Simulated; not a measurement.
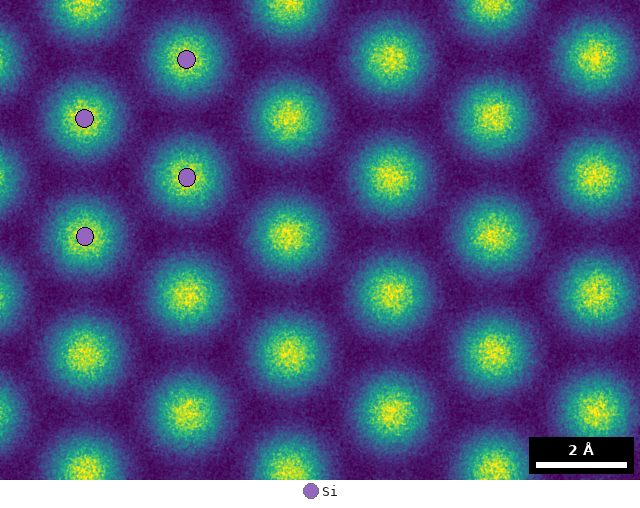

Dark-field STEM-like image of Si (P6/mmm, No. 191) along [001]. The image is simulated as a sum over atoms of Z^1.7, blurred by a 1.30 Å probe (no channelling). Shot noise was added. Atomic positions: the geometry relaxed with the program, DFT PBE, scalar-relativistic, plane waves, PAW; the starting structure was generated, so it need not be a known form of this composition.

Coloured dots in one corner mark the columns of the model.

Question: Interpret the image.

Answer: The columns repeat on a hexagonal net with a repeat of 2.65 Å (plane group p6mm). All columns are alike (Si). The shortest distance between visible columns is 2.65 Å in projection. Along the beam the structure repeats every 2.49 Å (by the cell; the image doesn't show it).

Cost: the PBE cell relaxation behind this needed 17 s of wall time on one thread (processor not recorded). The program was a development build.
